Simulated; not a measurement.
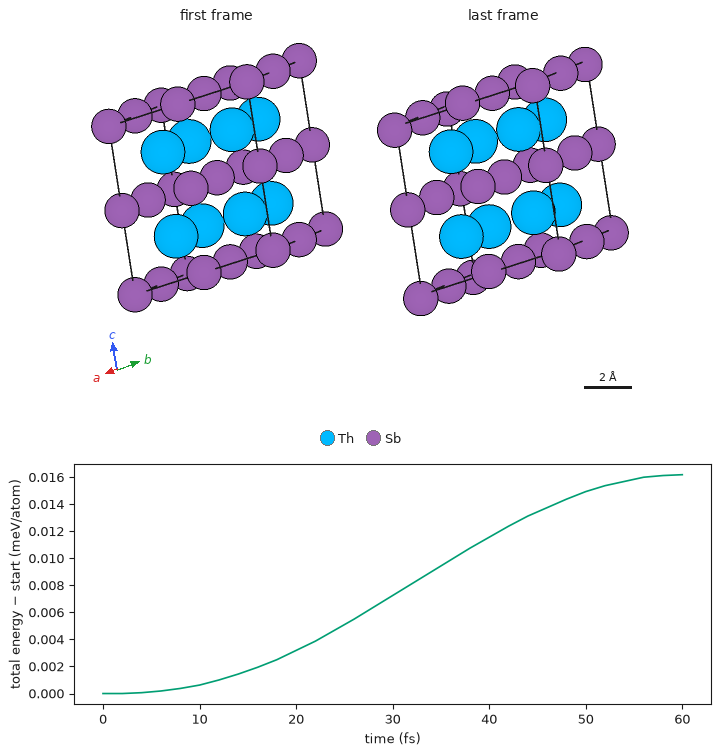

Molecular dynamics of a 16-atom cell of ThSb (built on the rocksalt type), 60 fs long. A spheres-only model of the reduced simulation cell, seen from a free direction. Lengths and directions refer to the drawn axes.

These are results of DFT PBE, scalar-relativistic, plane waves, PAW, not measurements. Set-up: plane-wave cutoff 420 eV; k-point mesh 2 × 2 × 2; Gaussian smearing 0.05 eV; constant energy (NVE); velocities drawn for 300 K; time step 2 fs.

Check the integration.

The total energy stays between 0 and 0.016 meV per atom of its start. A straight-line fit has a slope that amounts to +0.02 meV per atom over 60 fs (under 0.1 % of the mean kinetic energy), and the ripple about it is under 0.1 % of the kinetic energy's fluctuation. With a drift under 2 % and a ripple under 7 %, the integration is accurate. The mean temperature in the second half is 121 K (standard deviation 40 K). The potential energy still changes at the end, so equilibrium isn't shown. The potential energy in the second half lies on average 21.7 meV per atom above the first frame. The mean pressure there is 0.2 GPa.

The run took 2.3 min on 8 threads of Arm Neoverse V2, on a shared host, peak memory 3 GiB.
